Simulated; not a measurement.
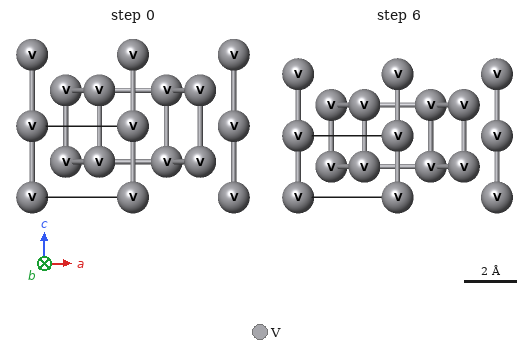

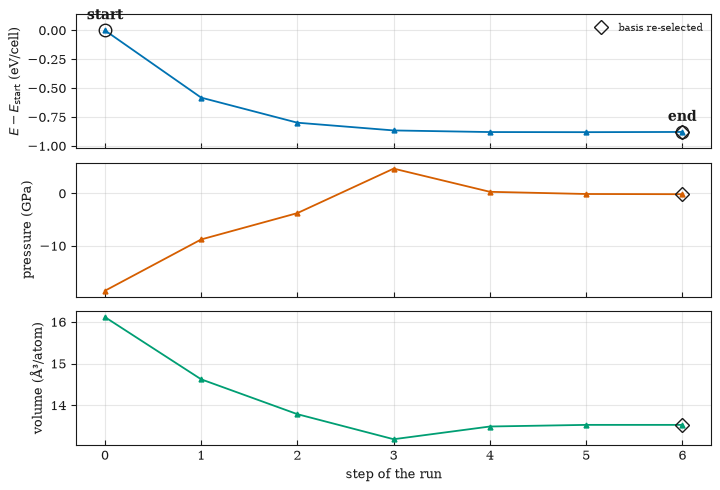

First and last geometry of a relaxation of crystalline V (built on the omega_191 type) (coarse preliminary run), with the history of the run. A ball-and-stick model of the cell of the calculation, repeated 2 × 1 × 2 with one cell outlined, seen along the b axis.

Case: omega type (P6/mmm, No. 191).

Theory: DFT r2SCAN, scalar-relativistic, plane waves, PAW. (plane-wave cutoff 500 eV; k-point mesh 6 × 6 × 6; occupations gaussian; smearing width 0.1 eV; collinear spin; cell and atoms relaxed; force threshold 0.04 eV/Å; at most 70 steps)

**Read the history and describe the run.**

It converged. No atom moves by more than 0.005 Å relative to the cell. The drawn cell changes as follows: a = b 4.499 → 4.436 Å (−1.4 %), c 2.758 → 2.382 Å (−13.6 %); the volume changes by −16.1 %. Some distances before and after: V–V 2.758 → 2.382 Å, V–V 2.941 → 2.824 Å, V–V 2.598 → 2.561 Å. The space group stays P6/mmm (No. 191). Over 5 accepted moves (6 points after the start) the energy falls by 0.878 eV per cell of the calculation. All forces vanish by symmetry, so only the cell relaxes. Pressure: −18.55 GPa at the start and −0.14 GPa at the end. At 1 point the geometry stayed and the basis and grid were re-selected for the new cell (energy shift of 1.8 meV per cell of the calculation at most each time). The program noted that the starting moments weren't kept. The run may lie on a higher electronic state than the lowest, so the end point isn't shown to be the ground-state structure.

```tsv
step	E − E(0), meV/atom	pressure, GPa	volume, Å³/atom	note
0	0.00	-18.55	16.117	
1	-193.85	-8.77	14.624	
2	-266.12	-3.74	13.787	
3	-288.42	4.73	13.186	
4	-293.08	0.31	13.491	
5	-293.39	-0.10	13.530	
6	-292.78	-0.14	13.530	same geometry, new basis
```

Limits of the set-up: the k-point mesh may be coarse for a cell with partly filled bands.

Run time: the r2SCAN cell relaxation behind this (3 atoms in its input) needed 6.6 min on one thread (processor not recorded). The program was a development build.
